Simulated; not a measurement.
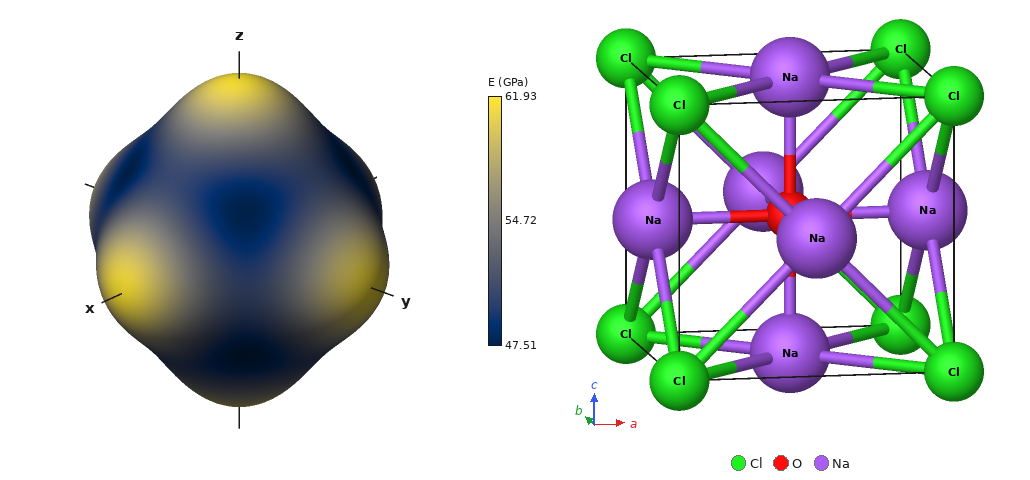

Young's modulus as a surface whose radius and colour give its value in each direction for Na₃ClO, space group Pm-3m (No. 221) (cell built by us, not taken from a database). The cell is drawn beside the plot.

Over all directions E runs from 48 to 62 GPa, a ratio of 1.30. E is 62 GPa along x, y and z alike, and 48 GPa along the body diagonal x + y + z. The Hill averages are K = 30 GPa and G = 22 GPa, Poisson's ratio 0.21; K/G = 1.37.

Method: elastic stress-strain coefficients at zero temperature from small strains of the given cell, Voigt order xx yy zz yz xz xy, Cartesian axes of the cell vectors; plane waves with PAW datasets, Γ-centred k mesh. Level: PBEsol, no spin polarisation.

```csv
setting,value
wave cutoff,420 eV
k mesh,6×6×6
occupations,fixed
ions,relaxed
strain amplitude,0.002
```

Starting cell:
```yaml
crystal:
  lattice:
    - [4.52630, 0.00000, 0.00000]
    - [0.00000, 4.52630, 0.00000]
    - [0.00000, 0.00000, 4.52630]
  atoms:
    - { symbol: Cl, position: [0.00000, 0.00000, 0.00000] }
    - { symbol: O, position: [0.50000, 0.50000, 0.50000] }
    - { symbol: Na, position: [0.50000, 0.50000, 0.00000] }
    - { symbol: Na, position: [0.50000, 0.00000, 0.50000] }
    - { symbol: Na, position: [0.00000, 0.50000, 0.50000] }
```

Input file:
```
crystal:
  lattice:
    - [4.5263, 0.0, 0.0]
    - [0.0, 4.5263, 0.0]
    - [0.0, 0.0, 4.5263]
  atoms:
    - { symbol: Cl, position: [0.0, 0.0, 0.0] }
    - { symbol: O, position: [0.5, 0.5, 0.5] }
    - { symbol: Na, position: [0.5, 0.5, 0.0] }
    - { symbol: Na, position: [0.5, 0.0, 0.5] }
    - { symbol: Na, position: [0.0, 0.5, 0.5] }
basis:
  ecutwfc: 420
kpoints:
  mp_grid: { grid: [6, 6, 6] }
hamiltonian:
  xc: pbesol
scf:
  occupations: { method: fixed }
output:
  forces: true
  stress: true
  eigenvalues: true
elastic:
  mode: relaxed_ion
  stencil: two_point
```

Command:
```bash
dft run input.yaml --threads 1 --pin off --max-ram 1228MiB --backend cpu --events-out ev --progress --plain --runs-dir out
```

Time and hardware: the PBEsol elastic-constant run behind this (5 atoms in its input) took 47 s (wall time) on one thread of Arm Neoverse N1, with a peak memory of 0.46 GiB. The host was shared with other jobs. The program was a development build.
